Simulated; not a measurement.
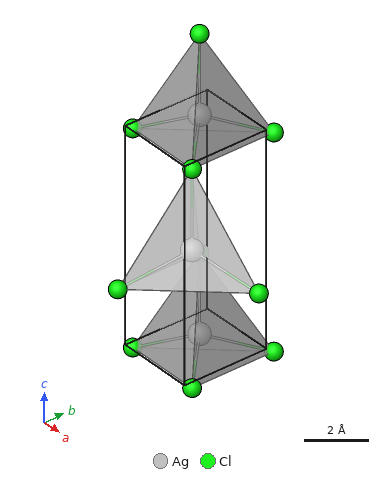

Polyhedral drawing of the structure, looking slightly off an axis. Lines trace the edges of the conventional unit cell. Some atoms of the next cells are drawn as well. Cell: a = 4.49 Å, b = 4.49 Å, c = 7.32 Å, α = 90.00°, β = 90.00°, γ = 120.00°.

Shown is a generated cell, made by putting these elements into a known structure type (the compound may or may not exist in this form), as it stood before any relaxation. It was run through an electronic-structure code as a DFT input.

**Describe the crystal.**

Chemical formula AgCl. The space group is P6_3mc (No. 186); the lattice is primitive hexagonal. The structure is of the kind named wurtzite. It has 4 atoms to the cell (2 Ag, 2 Cl). The polyhedra are AgCl4 tetrahedra; they share corners. The Ag atoms are each bonded to four Cl in a tetrahedral arrangement at about 2.7 to 2.8 Å. Each Cl is bonded to four Ag in a tetrahedral arrangement at about 2.7 to 2.8 Å.

Computational set-up: DFT, PAW plane waves, r2SCAN, 500 eV cutoff, a 7×7×4 mesh of k-points, Fermi-Dirac smearing of 0.013 eV, no spin polarisation.

**Is the electronic structure metallic or gapped?**

A semiconductor at this level, with a gap of 1.90 eV on the k-mesh.

**What are the atomic charges by Bader's partition?**

Ag +0.62 e; Cl -0.62 e.

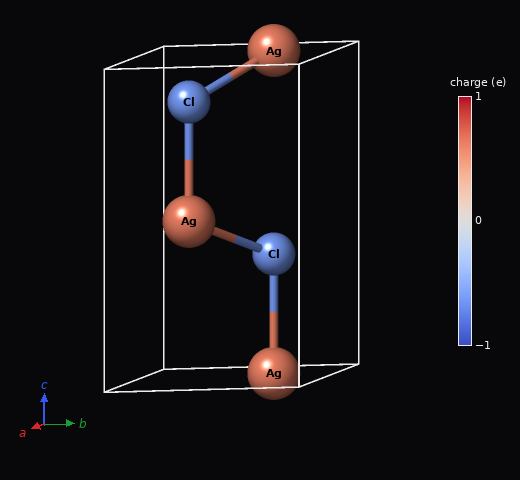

The atoms coloured by those charges. The run's cell of 4 atoms is drawn.

**Are forces and stress small enough to call this relaxed?**

No. The largest force is 0.04 eV/Å. The pressure is -3.9 GPa, so the cell would contract.

Cost: the run behind this (4 atoms in its input) needed 60 s on one thread (processor not recorded). The program was a development build.
